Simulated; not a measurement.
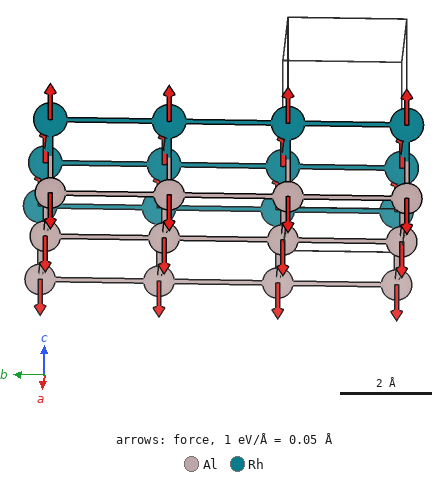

Starting geometry of crystalline AlRh (a generated structure, set up in P4mm) (coarse preliminary run) with the computed forces as red arrows. A ball-and-stick model of the cell of the calculation, repeated 2 × 3 × 1 with one cell outlined, seen from a free direction.

Method: DFT PBE, scalar-relativistic, plane waves, PAW. Set-up: plane-wave cutoff 420 eV; k-point mesh 6 × 6 × 4; occupations gaussian; smearing width 0.1 eV; no spin polarisation; cell and atoms relaxed; force threshold 0.04 eV/Å; at most 70 steps.

> Is this structure relaxed? If not, where do the atoms go?

It isn't relaxed: the largest force vector, on Al atoms, is 17.70 eV/Å. The atoms end up moving mostly along the starting forces (cosine between the two patterns 1.00). The energy falls by 1784 meV per atom in 5 accepted moves (6 points after the start). The largest force component goes from 18 to 0.00029 eV/Å. The pressure goes from 54.70 to 0.03 GPa. The SCF was repeated once at an unchanged geometry on a basis and grid sized afresh for the cell, which shifted the energy by 0.9 meV per atom at most. The largest moves relative to the cell, 0.27 Å, are those of Al and Rh atoms. By element the largest moves are Al 0.27 Å, Rh 0.27 Å. The volume changes by +9.6 %, with a = b 2.641 → 2.703 Å (+2.4 %), c 4.530 → 4.736 Å (+4.6 %). Some distances before and after: Al–Rh 1.752 → 2.368 Å, Al–Rh 2.778 → 2.368 Å, Al–Al 2.641 → 2.703 Å, Rh–Rh 2.641 → 2.703 Å. The space group (tolerance 0.01 Å) goes from P4mm (No. 99) to P4/mmm (No. 123).

Limits of the set-up: the k-point mesh may be coarse for a cell with partly filled bands.

Timing: the PBE cell relaxation behind this (2 atoms in its input) took 11 s of wall time on one thread of Intel Xeon Platinum 8259CL (Skylake/Cascade Lake), with a peak memory of 0.37 GiB. Command: `dft run input.yaml --threads 1 --pin off --max-ram 2560MiB --backend cpu --events-out ev --progress --plain --runs-dir out`. The host was shared with other jobs. The program was a development build.
